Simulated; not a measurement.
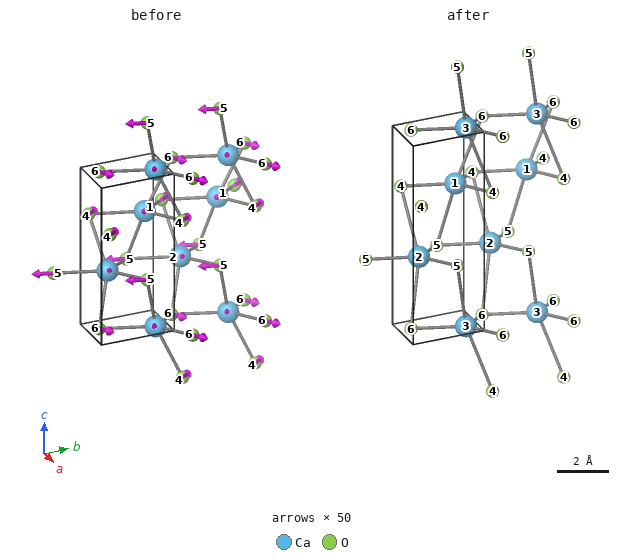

The structure of crystalline CaO (a generated structure, set up in P3_212) (coarse preliminary run) before (left) and after (right) a relaxation, at one scale. The purple arrows give the displacements (the part carried along by the change of the cell is left out), 50 times their true length.

Style: ball-and-stick. Shown: the cell of the calculation, repeated 1 × 2 × 1 with one cell outlined, slightly off an axis.

These are results of DFT PBE, scalar-relativistic, plane waves, PAW, not measurements. Settings: plane-wave cutoff 420 eV; k-point mesh 6 × 6 × 4; occupations gaussian; smearing width 0.1 eV; no spin polarisation; cell and atoms relaxed; force threshold 0.04 eV/Å; at most 70 steps.

Q: What changed between the two?

A: The largest moves relative to the cell, 0.018 Å, are those of O4, O5 and O6. O5 goes along [−1 −2 0]. Largest moves by element: O 0.018 Å, Ca 0.004 Å. Cell: a = b 3.916 → 3.836 Å (−2.0 %), c 6.401 → 8.105 Å (+26.6 %). Volume +21.5 %. Some distances before and after: Ca1–O5 2.400 → 2.913 Å, Ca1–Ca2 2.860 → 3.287 Å, Ca1–Ca2 (another image) 2.932 → 3.340 Å, Ca1–O4 2.292 → 2.234 Å. Bond angles that change, for instance: O4–Ca2–O6 153.5° → 158.9°, O4–Ca2–O5 117.2° → 111.9°, Ca1–O6–Ca3 117.2° → 111.9°. The space group stays P3_212 (No. 153). After 8 accepted moves (11 points after the start) the energy has fallen by 168 meV per atom. Largest force component: 0.15 eV/Å at the start, 0.011 eV/Å at the end. Pressure: 9.33 GPa at the start and 0.09 GPa at the end. At 3 points the geometry stayed and the basis and grid were re-selected for the new cell (energy shift of 25.5 meV per atom at most each time).

Time and hardware: the PBE cell relaxation behind this (6 atoms in its input) needed 91 s of wall time on one thread of Arm Neoverse V1, with a peak memory of 0.34 GiB. The command was `dft run input.yaml --threads 1 --pin off --max-ram 2560MiB --backend cpu --events-out ev --progress --plain --runs-dir out`. The host was shared, so the time is rough. The program was a development build.
